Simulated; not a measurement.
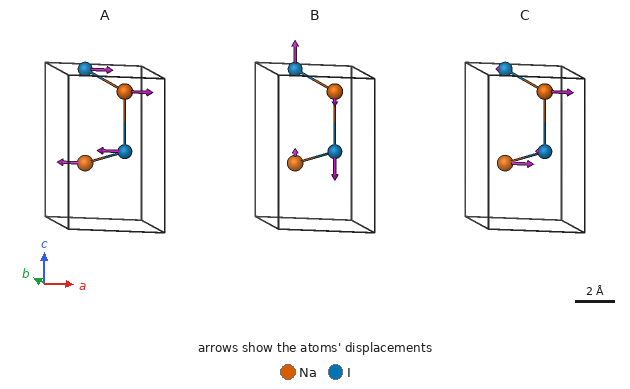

Modes of solid NaI (a generated structure), space group P6₃mc (No. 186), at the zone centre (one member of each degenerate set). Displacements are drawn as purple arrows; their common scale and sign are arbitrary. Style: ball-and-stick. Shown: the cell of the calculation, slightly off an axis.

Level of theory: DFT PBE, scalar-relativistic, plane waves, PAW.

Frequencies are those without the non-analytic (LO–TO) term.

> Give the symmetry species and the selection rules of each.

A is E₂, Raman-active by symmetry (23 cm⁻¹). B is B₁, silent by symmetry (neither infrared- nor Raman-active) (65 cm⁻¹). C is E₁, infrared- and Raman-active by symmetry (136 cm⁻¹).

Time and hardware: the PBE phonon run behind this took 7.2 min of wall time on one thread of Arm Neoverse V2, with a peak memory of 1.4 GiB. The host was shared, and the program was a development build.
